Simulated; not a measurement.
System: Be, space group Fm-3m (No. 225).

The given structure:
```
Be
1.0
    -1.11639    1.11639    1.57883
     1.11639   -1.11639    1.57883
     1.11639    1.11639   -1.57883
Be
1
Direct
  0.50000 0.50000 0.00000
```

Calculation: third-order Birch-Murnaghan fit to density functional energies at scaled volumes of the given relaxed cell, shape and atoms relaxed at each volume (as far as symmetry leaves them free); energies count from the fitted minimum; plane waves with PAW datasets, Γ-centred k mesh. Level: PBE, no spin polarisation.

- wave cutoff: 420 eV
- k mesh: 32×32×32
- occupations: Gaussian
- smearing width: 0.1 eV

What does the calculation give for the energy above the minimum and pressure against volume? The volume takes the values 6.926, 7.163, 7.399, 7.635, 7.871, 8.107, 8.343, 8.658 Å³/atom.

A third-order Birch–Murnaghan fit gives V0 = 7.87 Å³/atom, B0 = 119 GPa and B′ = 3.7. The energy above the minimum is 51.1 meV/atom at volume 6.926 Å³/atom and 25.4 meV/atom at 8.658 Å³/atom; the lowest computed point is at volume 7.871 Å³/atom (0.1 meV/atom). The pressure falls from 19.19 GPa at volume 6.926 Å³/atom to −9.69 GPa at 8.658 Å³/atom, and changes sign near 7.87 Å³/atom. The solid is metallic at every point.

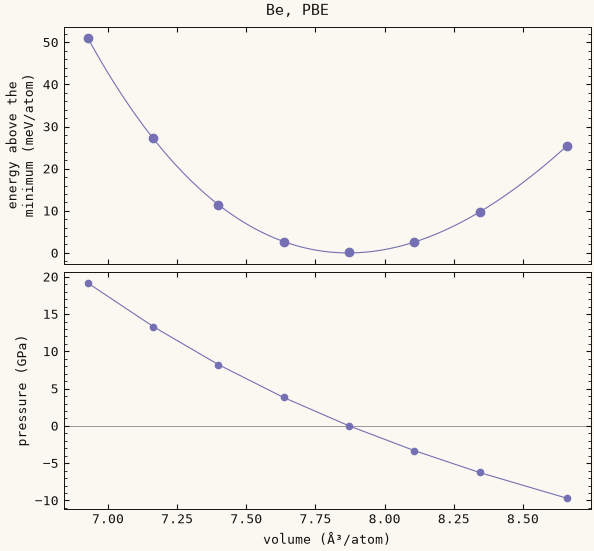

Wall-clock times, where recorded: PBE fixed-volume relaxation (7 runs), 23 to 31 s each; PBE cell relaxation, 2.2 min. They ran on one thread of Intel Xeon 6975P-C (Granite Rapids). Launch command: `dft run input.yaml --threads 1 --pin off --max-ram 2560MiB --backend cpu --events-out ev --progress --plain --runs-dir out`. Each time covers all that its run computed. The hosts were shared, and the program was a development build.
